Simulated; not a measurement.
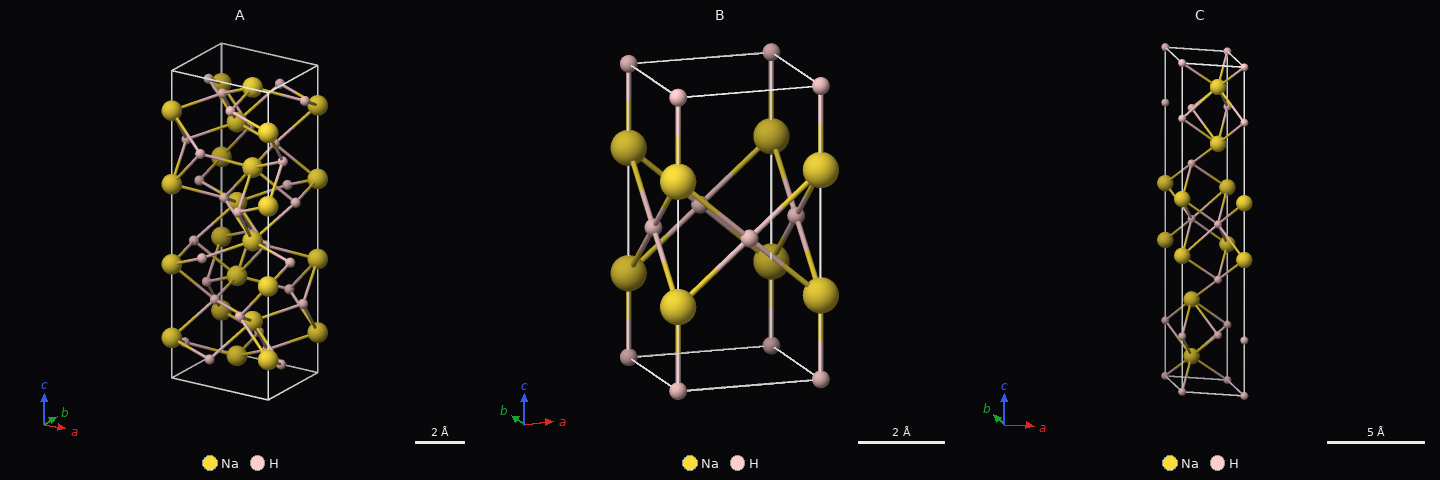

Three structures of Na2H3, each relaxed to rest (conventional cells in solid outline, small ones repeated, each panel with its own scale). Method: DFT PBE, scalar-relativistic, plane waves, PAW, without spin polarisation.

What are the structures shown?

A: 30 atoms a cell on a rhombohedral (trigonal R) lattice, R-3c; B: 5 atoms a cell on a primitive tetragonal lattice, P4/mmm; C: 15 atoms a cell on a rhombohedral (trigonal R) lattice, R-3m.

Which of these is lowest in energy, and how far above it do the others lie?

C, then A (+180 meV/atom) and B (+249 meV/atom), energies at zero smearing.

Collect the results in a table.

| panel | structure | E − E(lowest) (meV/atom) | volume (Å³/atom) | gap (eV) |
| --- | --- | --- | --- | --- |
| C | R-3m | 0 | 11.2 | metal |
| A | R-3c | 180 | 13.9 | metal |
| B | P4/mmm | 249 | 17.8 | metal |

Some of these may be structure types tried for this composition rather than known phases, and the most stable form need not be among them. Gaps are taken on the k-mesh, the band path or extra points of each run.

Cost: 3 timed runs behind this (PBE cell relaxation; inputs of 5 to 10 atoms) took 19 s to 4.5 min of wall time each, on one thread of Arm Neoverse V2 or Intel Xeon Platinum 8259CL (Skylake/Cascade Lake). The hosts were shared, and the program was a development build.
